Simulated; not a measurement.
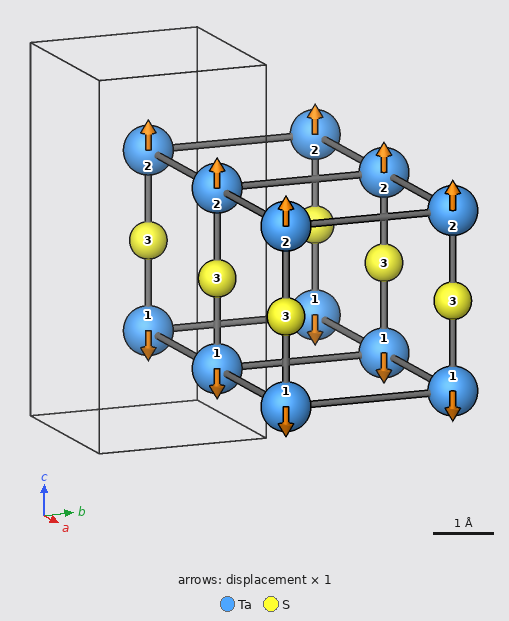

A relaxation of solid Ta2S (a generated structure, set up in P4/mmm) (coarse preliminary run). The starting structure is drawn; orange arrows show the displacements (the part carried along by the change of the cell is left out), at their true length.

Style: ball-and-stick. Shown: the cell of the calculation, repeated 3 × 2 × 1 with one cell outlined, slightly off an axis.

Computed with an electronic-structure code, DFT PBE, scalar-relativistic, plane waves, PAW. (plane-wave cutoff 420 eV; k-point mesh 6 × 6 × 4; occupations gaussian; smearing width 0.1 eV; no spin polarisation; cell and atoms relaxed; force threshold 0.04 eV/Å; at most 70 steps)

> Atoms of which element are displaced furthest, and by how much?

Tantalum: up to 0.54 Å, against 0.00 Å for sulfur.

> What happened in the run?

After 8 accepted moves (9 points after the start) the energy has fallen by 8820 meV per atom. Largest force component: 60 eV/Å at the start, 0.012 eV/Å at the end. Pressure: 156.00 GPa at the start and −0.04 GPa at the end. The SCF was repeated once at an unchanged geometry on a basis and grid sized afresh for the cell, which shifted the energy by 1.2 meV per atom at most. The largest moves relative to the cell, 0.54 Å, are those of Ta1 and Ta2. Ta2 goes along +c. S stays in place. The drawn cell changes as follows: a = b 3.037 → 2.791 Å (−8.1 %), c 6.451 → 7.583 Å (+17.5 %); the volume changes by −0.8 %. Among the contacts that change: Ta1–Ta2 3.120 → 4.754 Å, Ta1–S3 1.560 → 2.377 Å, Ta1–Ta2 (another image) 3.331 → 2.828 Å, Ta1–Ta1 3.037 → 2.791 Å. Near contacts open: Ta1–Ta2 (3.12 → 4.75 Å). The space group stays P4/mmm (No. 123).

Run time: the PBE cell relaxation behind this (3 atoms in its input) took 24 s (wall time) on one thread of Arm Neoverse V2, with a peak memory of 0.34 GiB. Launch command: `dft run input.yaml --threads 1 --pin off --max-ram 2048MiB --backend cpu --events-out ev --progress --plain --runs-dir out`. The host was shared, and the program was a development build.
